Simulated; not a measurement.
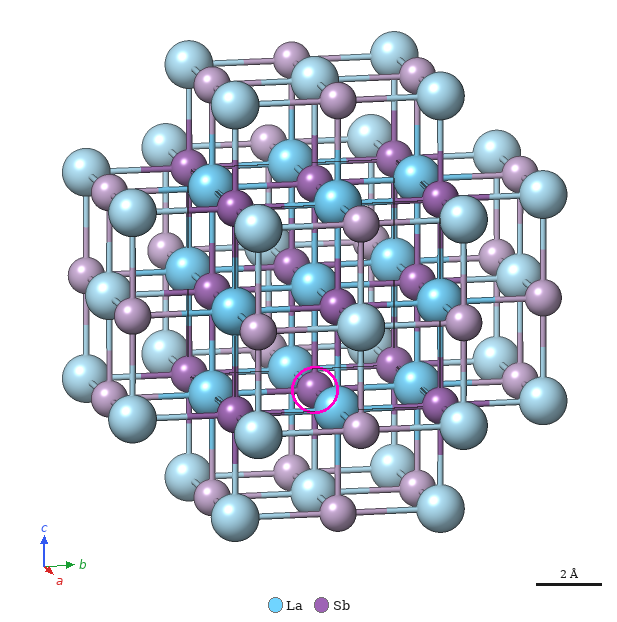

Ball-and-stick drawing of the structure, looking slightly off an axis. The wireframe shows the drawn cell (a repeat of the simulation cell). Atoms outside the box are added where they are bonded to one inside, in fainter colours.

Cell dimensions are a = 6.54 Å, b = 6.54 Å, c = 6.54 Å, α = 90.00°, β = 90.00°, γ = 90.00°.

Q: What ratio of elements does the structure have?

A: LaSb. The cell holds 4 La, 4 Sb, counting shared atoms by their share.

Q: Give the element and the coordination of the marked atom.

A: It is an antimony atom, bonded to six La in an octahedral arrangement at about 3.3 Å.

Q: What are the neighbours of La?

A: Each La has six Sb in an octahedral arrangement at about 3.3 Å.

Q: Describe the connectivity.

A: The bonds build a three-dimensional framework.

Q: Identify the parent structure behind the distortion.

A: Strictly the space group is I4mm (No. 107, within 0.01 Å). It is a distorted form of a face-centred cubic structure, space group Fm-3m (No. 225) within 0.25 Å: rock salt (NaCl type).

The model was built from a structure type known for this compound. The cell was then strained or its atoms displaced on purpose. It was run through an electronic-structure code as a DFT input.

Time and hardware: a run of the PBE single point with spin-orbit coupling behind this (2 atoms in its input) took 23 s (wall time) on 4 threads of Intel Xeon at 2.7 GHz, with a peak memory of 0.97 GiB. Command: `dft run input.yaml --threads 4 --pin off --max-ram 8192MiB --backend cpu --events-out ev --progress --plain --runs-dir out`. The host was shared, and the program was a development build.
